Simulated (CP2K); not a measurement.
## Nb: 6 runs along one coordinate

System: Nb (Pm-3m, 1 atom in the cell).
Method: Kohn-Sham DFT of a periodic cell, LDA, GTH-PADE with UZH-TZVP basis, no spin polarisation (CP2K 2026.2).

The 6 runs differ only in the geometry, by an even scaling of the cell at fixed fractional positions. The structure was built on a prototype by a generator; it need not be a known phase.

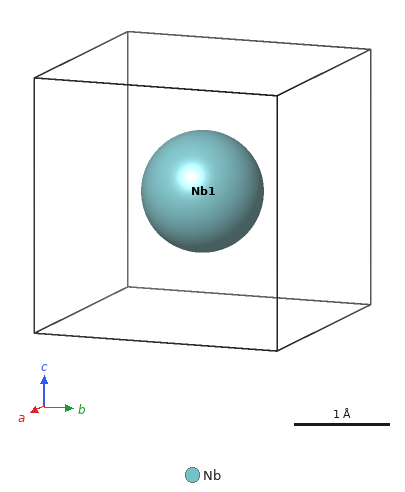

Figure 1. The structure of run 4 (ball-and-stick view of the cell of the calculation, seen slightly off an axis; atoms are numbered from 1 in the order of the input). An atom can appear more than once, as a periodic image.

### Input of run 4
```
&GLOBAL
  PROJECT nb_eos
  RUN_TYPE ENERGY_FORCE
  PRINT_LEVEL LOW
&END GLOBAL
&FORCE_EVAL
  METHOD QS
  STRESS_TENSOR ANALYTICAL
  &DFT
    BASIS_SET_FILE_NAME BASIS_MOLOPT_UZH
    POTENTIAL_FILE_NAME GTH_POTENTIALS
    WFN_RESTART_FILE_NAME previous-RESTART.kp
    &MGRID
      CUTOFF 450
      REL_CUTOFF 60
      NGRIDS 5
    &END MGRID
    &QS
      METHOD GPW
      EPS_DEFAULT 1.0E-10
    &END QS
    &KPOINTS
      SCHEME MONKHORST-PACK 10 10 10
      GAMMA_CENTERED T
      SYMMETRY T
      SYMMETRY_BACKEND SPGLIB
    &END KPOINTS
    &SCF
      SCF_GUESS RESTART
      EPS_SCF 1.0E-6
      MAX_SCF 100
      ADDED_MOS 11
      CHOLESKY OFF
      EPS_EIGVAL 1.0E-7
      &DIAGONALIZATION ON
        ALGORITHM STANDARD
      &END DIAGONALIZATION
      &MIXING ON
        METHOD BROYDEN_MIXING
        ALPHA 0.4
        BETA 1.5
        NBUFFER 8
      &END MIXING
      &SMEAR ON
        METHOD FERMI_DIRAC
        ELECTRONIC_TEMPERATURE [K] 300.557
      &END SMEAR
    &END SCF
    &XC
      &XC_FUNCTIONAL
        &LDA_X
        &END LDA_X
        &LDA_C_PW
        &END LDA_C_PW
      &END XC_FUNCTIONAL
    &END XC
    &PRINT
      &KPOINTS ON
      &END KPOINTS
      &MULLIKEN ON
      &END MULLIKEN
      &MO ON
        ENERGIES T
        OCCUPATION_NUMBERS T
        &EACH
          QS_SCF 0
        &END EACH
        ADD_LAST NUMERIC
      &END MO
    &END PRINT
  &END DFT
  &SUBSYS
    &CELL
      A 2.7376513858 0.0000000000 0.0000000000
      B 0.0000000000 2.7376513858 0.0000000000
      C 0.0000000000 0.0000000000 2.7376513858
      PERIODIC XYZ
    &END CELL
    &COORD
      Nb  1.3688256929 1.3688256929 1.3688256929
    &END COORD
    &KIND Nb
      BASIS_SET TZVP-MOLOPT-PBE-GTH-q13
      POTENTIAL GTH-PADE-q13
    &END KIND
    &PRINT
      &ATOMIC_COORDINATES ON
      &END ATOMIC_COORDINATES
      &CELL ON
      &END CELL
    &END PRINT
  &END SUBSYS
  &PRINT
    &FORCES ON
    &END FORCES
    &STRESS_TENSOR ON
    &END STRESS_TENSOR
  &END PRINT
&END FORCE_EVAL
```

Command:
```bash
OMP_NUM_THREADS=1 cp2k.psmp -i nb_eos.inp -o nb_eos.out
```

Lattice vectors (Å) and fractional positions of run 4:
```
   2.737651    0.000000    0.000000
   0.000000    2.737651    0.000000
   0.000000    0.000000    2.737651
Nb  0.500000  0.500000  0.500000
```

Run 2 differs from it as follows:
```diff
-      A 2.7376513858 0.0000000000 0.0000000000
-      B 0.0000000000 2.7376513858 0.0000000000
-      C 0.0000000000 0.0000000000 2.7376513858
+      A 2.6828836023 0.0000000000 0.0000000000
+      B 0.0000000000 2.6828836023 0.0000000000
+      C 0.0000000000 0.0000000000 2.6828836023
-      Nb  1.3688256929 1.3688256929 1.3688256929
+      Nb  1.3414418012 1.3414418012 1.3414418012
```

### Results, with one run withheld

| run | volume per atom (Å³) | free energy per atom, from the lowest run given (meV) | pressure (GPa) |
| --- | --- | --- | --- |
| 1 | 18.909 | 0.00 | 1.08 |
| 2 | 19.311 | ? | ? |
| 3 | 19.713 | 9.65 | −4.73 |
| 4 | 20.518 | 45.40 | −9.34 |
| 5 | 20.920 | 71.42 | −11.35 |
| 6 | 21.323 | 102.26 | −13.19 |

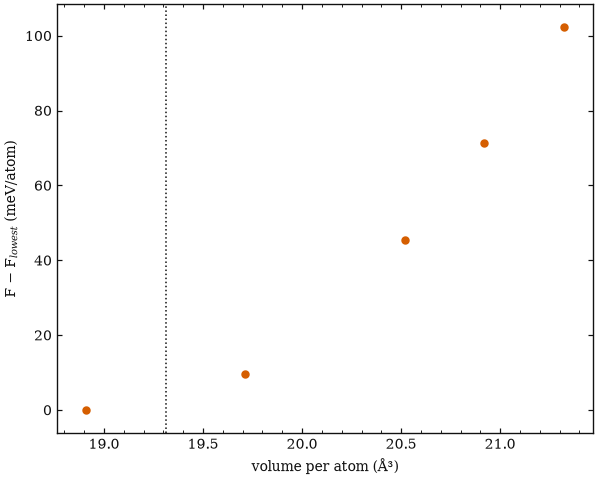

Figure 2. Free energy per atom of the runs given; the dotted line marks run 2.

Fit the runs given and predict run 2.

A cubic polynomial in V^(−2/3) (the Birch–Murnaghan form), fitted to the 5 runs given, misses them by under 0.01 meV per atom. With x = V^(−2/3) − 0.13462 Å⁻², it reads F = 30.721 − 11118 x + 9.906e+05 x² + 1.689e+05 x³ (meV per atom). At run 2 it gives 1.22 meV per atom, and the run itself gives 1.18. The slope of the fit gives a pressure −dF/dV of −1.97 GPa there, and the run prints −1.97 GPa. The fit has its minimum at 19.044 Å³ per atom, where V d²F/dV² gives 146 GPa: the bulk modulus at this level, since symmetry fixes the shape and the positions.

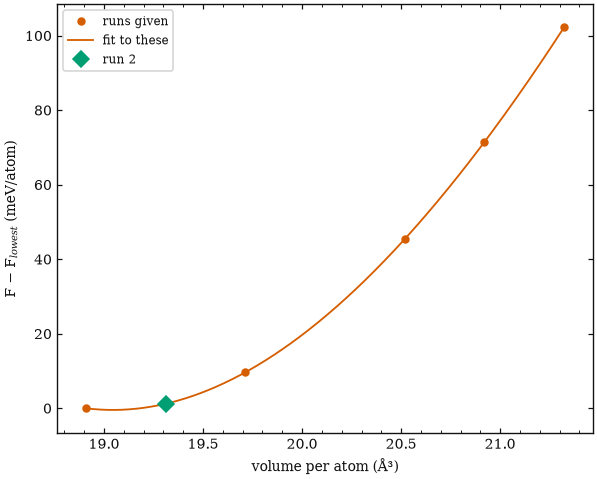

Figure 3. The fit and the withheld run.

### Some lines of the output (run 2)
```
[...]
 CELL| Volume [angstrom^3]:                                            19.311032
 CELL_REF| Volume [angstrom^3]:                                        19.311032
                        Smear method:                                FERMI_DIRAC
  Step     Update method      Time    Convergence         Total energy    Change
  Fermi energy:                                                 0.46918720590388
  Total energy:                                               -57.08971397871829
  Total energy (extrapolated to T->0):                        -57.08959972040461
 MO| E(Fermi):            0.469187 a.u.         12.767233 eV
 MO| Band gap:            0.288948 a.u.          7.862676 eV
 MO| Band gap:            0.167810 a.u.          4.566352 eV
 MO| Band gap:            0.291455 a.u.          7.930892 eV
 MO| Band gap:            0.172383 a.u.          4.690779 eV
```

Cost: 6 timed runs behind this (LDA single point) needed 43 to 53 s of wall time each (median 46 s), on one thread of Arm Neoverse V1. The hosts were shared with other jobs.
